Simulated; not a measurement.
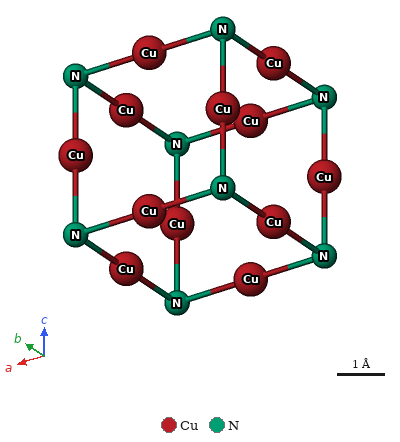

Fig. 1: The structure as given in the input (ball-and-stick view of the cell of the calculation, seen at an oblique angle). Near neighbours in the crystal (not all of them lie inside the picture): Cu has 2 N at 1.91 Å; N has 6 Cu at 1.91 Å.

# Single-point calculation of Cu$_{3}$N

Cu$_{3}$N (Pm-3m, 4 atoms in the cell), computed with DFT, PBE, dispersion d3bjatm, all-electron LAPW.

The run did not end well.

Log
```
Cu: projections on atomic orbitals take those of the free atom 1s2 2s2 2p6 3s2 3p6 3d10 4s1, of charge +0.00 (hamiltonian.pseudopotentials.projection_atoms)
N: projections on atomic orbitals take those of the free atom 1s2 2s2 2p3, of charge +0.00 (hamiltonian.pseudopotentials.projection_atoms)
LAPW: plane waves up to 11.154 Å⁻¹, error target 5.0e-4 eV per atom; small_component_spin mean_spin; N in spheres of 0.840 Å, 7 of its electrons in bands, Dirac shells []; Cu in spheres of 1.073 Å, 19 of its electrons in bands, Dirac shells [] (how accurate: hamiltonian.pseudopotentials.lapw.basis_error, Limitations)
scf.n_extra_bands = 32 over 32 filled bands (N_el = 64.0): the run solves 64 bands
Engine: dft, x86_64-unknown-linux-gnu
Pseudopotentials: kind: all_electron
Pseudopotential: Cu, LAPW, valence charge 19, lapw/all_electron/scalar/gaussian/Cu, Koelling and Harmon's equation, gaussian nucleus
Pseudopotential: N, LAPW, valence charge 7, lapw/all_electron/scalar/gaussian/N, Koelling and Harmon's equation, gaussian nucleus
Functional definition: PBE
  parameter kappa = 0.804
  parameter beta = 0.06672455060314922
  exchange = pbe_x(kappa = kappa, mu = beta*pi^2/3)
  correlation = pbe_c(beta = beta)
Crystal: 4 atoms, lattice volume = 56.056 Å³
Basis set: ecut = 474.0087060494488 eV, 1357 PW (Γ), exchange–correlation at level 2
Bands: 64, of which v1, the nominal top of the filled ones, is band 32 counted from 1 (31 counted from 0)
Symmetry: 16 space group operations
Space group: P4/mmm (ITA 123), of the structure as read, at distance tolerance 3.8e-5 Å
Magnetic group: BNS 123.339 (UNI 999), of the structure as read, at distance tolerance 3.8e-5 Å
k-points: 126 of 1000
Non-local potential: Cu, projectors of the file, none
Non-local potential: N, projectors of the file, none
Initial density: superposition of atomic densities (chi_scale 0.1, normalization cell, long waves kept (reshape's long-wave potential 0.01 eV rms))
Starting moments: Σ|m| = 8 μB on 4 of 4 sites
Initial wavefunctions: plane waves of lowest kinetic energy (no species holds an atomic orbital)
Functional: x = pbe(κ = 0.804, μ = 0.2195149727645171), c = pbe(β = 0.06672455060314922)
iter 1 solved again at ethr=1.26e-2 eV; its pass at ethr=1.00e-1 eV (dr2=8.09e0 eV) is discarded
SCF iter   1: F=—  HF=-136591.887866 eV  |F-HF|=—  |Δ(HF+E_count)|=         —  Δρ=1.31e-1 (↑1.04e-1 ↓1.31e-1)  dr2=8.09e0  dr2_m=5.45e0  M=0.623 μB ∫|m|=1.382 μB  β_m=0.30  ethr=1.26e-2  ⟨swp⟩=2.0  Hψ=99384  notcnv=0
preconditioner: auto → Kerker (q_TF=auto, 2.789 Å⁻¹)  [metal: Δε(μ)=0.005 eV  Ē_g=22.762 eV  σ=0.050 eV  W_gap=0.03  n_scr=18 (ndim 8)  ℏωp=30.6 eV  f_vac=0.142  D(μ)=2.36/eV (n_scr^D=18)]
spin=Collinear: Kerker preconditioning applied to the charge; magnetization (m = ρ↑ − ρ↓) channel mixes plain (no charge-response kernel on spin).
SCF iter   2: F=—  HF=-136591.354725 eV  |F-HF|=—  |Δ(HF+E_count)|=   5.33e-1  Δρ=9.19e-2 (↑7.08e-2 ↓9.19e-2)  dr2=1.37e0  dr2_m=3.32e0  M=0.025 μB ∫|m|=0.640 μB  β_m=0.30  ethr=1.26e-2  ⟨swp⟩=2.0  Hψ=43355  notcnv=0
SCF iter   3: F=—  HF=-136591.844611 eV  |F-HF|=—  |Δ(HF+E_count)|=   4.90e-1  Δρ=6.61e-2 (↑5.27e-2 ↓6.61e-2)  dr2=9.93e-1  dr2_m=1.69e0  M=0.042 μB ∫|m|=0.565 μB  β_m=0.30  ethr=2.15e-3  ⟨swp⟩=2.0  Hψ=43607  notcnv=0  defer=1
SCF iter   4: F=—  HF=-136592.359914 eV  |F-HF|=—  |Δ(HF+E_count)|=   5.15e-1  Δρ=4.48e-2 (↑3.95e-2 ↓4.48e-2)  dr2=2.33e-1  dr2_m=8.82e-1  M=0.028 μB ∫|m|=0.432 μB  β_m=0.30  ethr=1.55e-3  ⟨swp⟩=2.1  Hψ=43613  notcnv=0  defer=1
SCF iter   5: F=—  HF=-136592.688671 eV  |F-HF|=—  |Δ(HF+E_count)|=   3.29e-1  Δρ=3.09e-2 (↑2.96e-2 ↓3.09e-2)  dr2=5.90e-2  dr2_m=4.63e-1  M=0.014 μB ∫|m|=0.325 μB  β_m=0.30  ethr=3.65e-4  ⟨swp⟩=2.5  Hψ=43642  notcnv=0  defer=1
SCF iter   6: F=—  HF=-136592.862012 eV  |F-HF|=—  |Δ(HF+E_count)|=         —  Δρ=2.24e-2 (↑2.13e-2 ↓2.24e-2)  dr2=1.83e-2  dr2_m=2.43e-1  M=0.008 μB ∫|m|=0.259 μB  β_m=0.30  ethr=9.22e-5  ⟨swp⟩=2.0  Hψ=41405  notcnv=0  defer=2
the basis was enlarged: its passes take 3.7 MiB over the memory plan, 2 of 2 planned eigensolver slots
SCF iter   7: F=—  HF=-136592.953682 eV  |F-HF|=—  |Δ(HF+E_count)|=   9.17e-2  Δρ=1.59e-2 (↑1.59e-2 ↓1.59e-2)  dr2=5.85e-3  dr2_m=1.29e-1  M=0.007 μB ∫|m|=0.204 μB  β_m=0.30  ethr=2.85e-5  ⟨swp⟩=2.0  Hψ=36830  notcnv=0  defer=1
SCF iter   8: F=—  HF=-136593.004042 eV  |F-HF|=—  |Δ(HF+E_count)|=   5.04e-2  Δρ=1.17e-2 (↑1.17e-2 ↓1.15e-2)  dr2=1.42e-3  dr2_m=6.90e-2  M=0.005 μB ∫|m|=0.161 μB  β_m=0.30  ethr=9.15e-6  ⟨swp⟩=2.0  Hψ=38423  notcnv=0  defer=1
Mixer restart at iter 8: flushing history
spin-set hold released at iteration 8 (site moments contracting): the magnetisation degrees of freedom join the quasi-Newton model from the next iteration; the mixer history was flushed
SCF iter   9: F=—  HF=-136593.032282 eV  |F-HF|=—  |Δ(HF+E_count)|=   2.82e-2  Δρ=8.62e-3 (↑8.62e-3 ↓8.47e-3)  dr2=1.16e-3  dr2_m=3.74e-2  M=0.004 μB ∫|m|=0.127 μB  β_m=0.65  ethr=2.22e-6  ⟨swp⟩=2.0  Hψ=35719  notcnv=0
SCF iter  10: F=—  HF=-136593.067343 eV  |F-HF|=—  |Δ(HF+E_count)|=   3.51e-2  Δρ=8.02e-4 (↑7.99e-4 ↓8.02e-4)  dr2=5.35e-4  dr2_m=2.56e-4  M=-0.000 μB ∫|m|=0.018 μB  β_m=0.82  ethr=1.82e-6  ⟨swp⟩=3.0  Hψ=44588  notcnv=0
SCF iter  11: F=—  HF=-136593.072848 eV  |F-HF|=—  |Δ(HF+E_count)|=   5.51e-3  Δρ=1.38e-3 (↑1.38e-3 ↓1.18e-3)  dr2=5.56e-3  dr2_m=2.96e-5  M=-0.000 μB ∫|m|=0.007 μB  β_m=0.58  ethr=8.35e-7  ⟨swp⟩=3.0  Hψ=38390  notcnv=0  recentre
SCF iter  12: F=—  HF=-136593.067416 eV  |F-HF|=—  |Δ(HF+E_count)|=   5.43e-3  Δρ=2.11e-4 (↑2.11e-4 ↓1.56e-4)  dr2=1.73e-4  dr2_m=2.69e-6  M=0.000 μB ∫|m|=0.003 μB  β_m=0.54  ethr=8.35e-7  ⟨swp⟩=2.9  Hψ=36055  notcnv=0
SCF iter  13: F=—  HF=-136593.067464 eV  |F-HF|=—  |Δ(HF+E_count)|=   4.76e-5  Δρ=1.51e-4 (↑1.48e-4 ↓1.51e-4)  dr2=5.91e-5  dr2_m=3.46e-7  M=0.000 μB ∫|m|=0.001 μB  β_m=0.39  ethr=2.70e-7  ⟨swp⟩=2.0  Hψ=35549  notcnv=0
SCF iter  14: F=—  HF=-136593.067402 eV  |F-HF|=—  |Δ(HF+E_count)|=   6.20e-5  Δρ=1.05e-4 (↑1.05e-4 ↓9.99e-5)  dr2=6.32e-5  dr2_m=1.94e-7  M=0.000 μB ∫|m|=0.001 μB  β_m=0.70  ethr=9.24e-8  ⟨swp⟩=2.0  Hψ=35548  notcnv=0
SCF iter  15: F=—  HF=-136593.067427 eV  |F-HF|=—  |Δ(HF+E_count)|=   2.49e-5  Δρ=6.12e-5 (↑6.12e-5 ↓6.02e-5)  dr2=2.32e-5  dr2_m=9.75e-9  M=0.000 μB ∫|m|=0.000 μB  β_m=0.64  ethr=9.24e-8  ⟨swp⟩=2.1  Hψ=35564  notcnv=0
iter 16 solved again at ethr=6.33e-10 eV; its pass at ethr=3.62e-8 eV (dr2=4.05e-7 eV) is discarded
SCF iter  16: F=—  HF=-136593.067434 eV  |F-HF|=—  |Δ(HF+E_count)|=   7.20e-6  Δρ=1.69e-5 (↑1.69e-5 ↓1.44e-5)  dr2=4.05e-7  dr2_m=7.58e-8  M=-0.000 μB ∫|m|=0.000 μB  β_m=0.82  ethr=6.33e-10  ⟨swp⟩=2.0  Hψ=63205  notcnv=0
SCF iter  17: F=—  HF=-136593.067435 eV  |F-HF|=—  |Δ(HF+E_count)|=   1.01e-6  Δρ=4.35e-6 (↑4.35e-6 ↓3.27e-6)  dr2=3.36e-8  dr2_m=1.24e-9  M=-0.000 μB ∫|m|=0.000 μB  β_m=0.91  ethr=6.33e-10  ⟨swp⟩=3.0  Hψ=36952  notcnv=0
SCF iter  18: F=—  HF=-136593.067435 eV  |F-HF|=—  |Δ(HF+E_count)|=   6.42e-8  Δρ=1.48e-6 (↑1.40e-6 ↓1.48e-6)  dr2=5.87e-9  dr2_m=2.65e-11  M=0.000 μB ∫|m|=0.000 μB  β_m=0.95  ethr=5.24e-11  ⟨swp⟩=3.0  Hψ=36338  notcnv=0
```

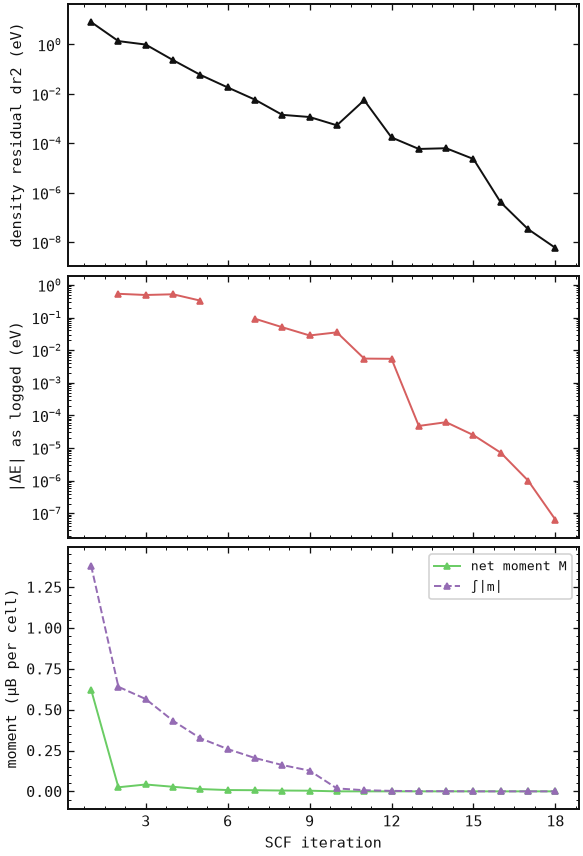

Fig. 2: Convergence of the self-consistent field: density residual dr2, size of the energy change and magnetic moment against the SCF iteration. The run ended after 18 iterations. The net moment goes from 0.6 to 0.0 μB per cell, and ∫|m| falls to zero.

This output came from the following input.

The input
```yaml
crystal:
  lattice:
    - [3.8271401169, 0.0, 0.0]
    - [0.0, 3.8271401169, 0.0]
    - [0.0, 0.0, 3.8271401169]
  atoms:
    - { symbol: Cu, position: [0.5, 0.0, 0.0], spin: 1.0 }
    - { symbol: Cu, position: [0.0, 0.5, 0.0], spin: 3.0 }
    - { symbol: Cu, position: [0.0, 0.0, 0.5], spin: 1.0 }
    - { symbol: "N", position: [0.0, 0.0, 0.0], spin: 3.0 }
kpoints:
  mp_grid: { grid: [10, 10, 10] }
  band_path:
    path:
      - [0.0, 0.0, 0.0]
      - [0.0, 0.5, 0.0]
      - [0.5, 0.5, 0.0]
      - [0.0, 0.0, 0.0]
      - [0.5, 0.5, 0.5]
      - [0.0, 0.5, 0.0]
      - [0.5, 0.5, 0.5]
      - [0.5, 0.5, 0.0]
    npoints: 14
scf:
  occupations: { method: fermi_dirac, width: 0.05 }
  n_extra_bands: 32
hamiltonian:
  xc: pbe
  pseudopotentials: { kind: all_electron, lapw: { basis_error: 0.0005 } }
  dispersion: d3bjatm
output:
  forces: true
  stress: true
  eigenvalues: true
  populations: true
magnetization:
  spin_polarized: true
```

Launch command:
```bash
dft run input.yaml --threads 1 --pin off --max-ram 3072MiB --backend cpu --events-out ev --progress --plain --runs-dir out
```

What the run reported

```csv
quantity,value
outcome,stopped at the time limit
space group (tolerance 0.01 Å),Pm-3m (221)
hardware,"1 thread of Intel Xeon (Granite Rapids), 64 GiB of memory available, shared host"
wall time,5.8 min
peak memory,2.2 GiB
```

Diagnosis

Settings chosen away from the usual ones: hamiltonian.dispersion = "d3bjatm", magnetization = {"spin_polarized": true}, scf.n_extra_bands = 32. The run was cut off by its time limit, so the output is incomplete.
